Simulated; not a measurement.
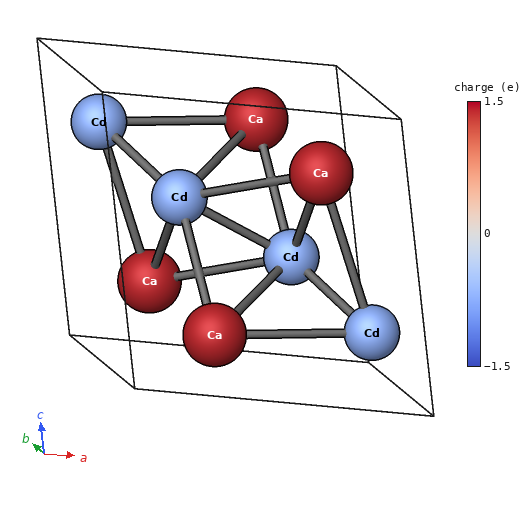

An orthographic ball-and-stick view of the structure, slightly off an axis. Atoms at the boundary of the simulation cell (the box) are drawn once for each face, edge or corner they touch. The atoms of this CaCd₂ cell are coloured by their Bader charge.

Theory: DFT, PAW plane waves, r2SCAN. Numerical settings: wavefunction cutoff 500 eV, k-point mesh 8×8×8, Fermi-Dirac smearing of 0.1 eV, no spin polarisation.

**Describe the charge distribution among the elements.**

Most positive: Ca; most negative: Cd. Charges: about Ca +1.4 e; Cd -0.7 e.

What is drawn is a generated cell, made by putting these elements into a known structure type (the compound may or may not exist in this form); it hasn't been relaxed. A calculation with the program used it as input.

Run time: the run behind this (6 atoms in its input) needed 2.5 min of wall time on one thread (processor not recorded). The program was a development build.
